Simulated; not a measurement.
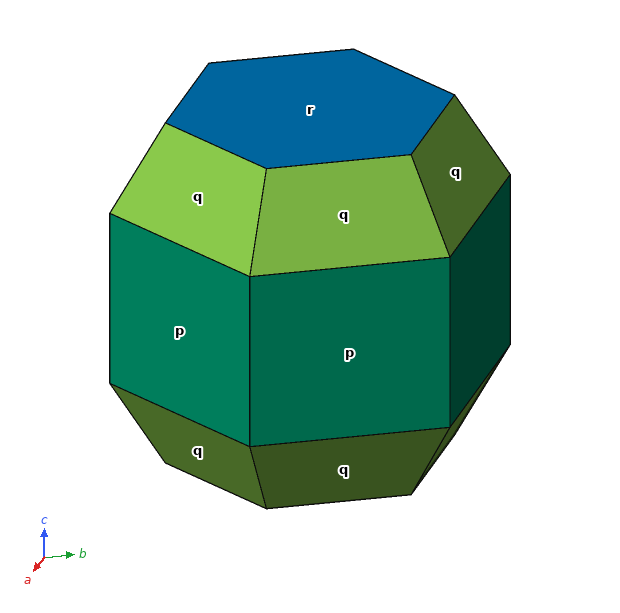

The shape was computed with the Donnay–Harker form of the Bravais–Friedel law: planes with larger spacing d grow more slowly and so show as larger faces; centring, glide planes and screw axes halve or divide d. Faces of one form share a colour. Cell of Ba: space group P6_3/mmc (No. 194), a = 4.468 Å, b = 4.468 Å, c = 7.343 Å, α = 90.00°, β = 90.00°, γ = 120.00°. Source: coordinates from a relaxation with DFT PBE, scalar-relativistic, plane waves, PAW; the starting structure was generated, so it need not be a known form of this composition. Forms under 0.4 % of the area are left out.

Which form is which colour?

Answer. teal (p): {100} (d = 3.87 Å, 41 % of the area); green (q): {101} (d = 3.42 Å, 39 % of the area); blue (r): {002} (d = 3.67 Å, 20 % of the area).

The PBE cell relaxation behind this (2 atoms in its input) took 13 s of wall time on 2 threads (processor not recorded). The program was a development build.
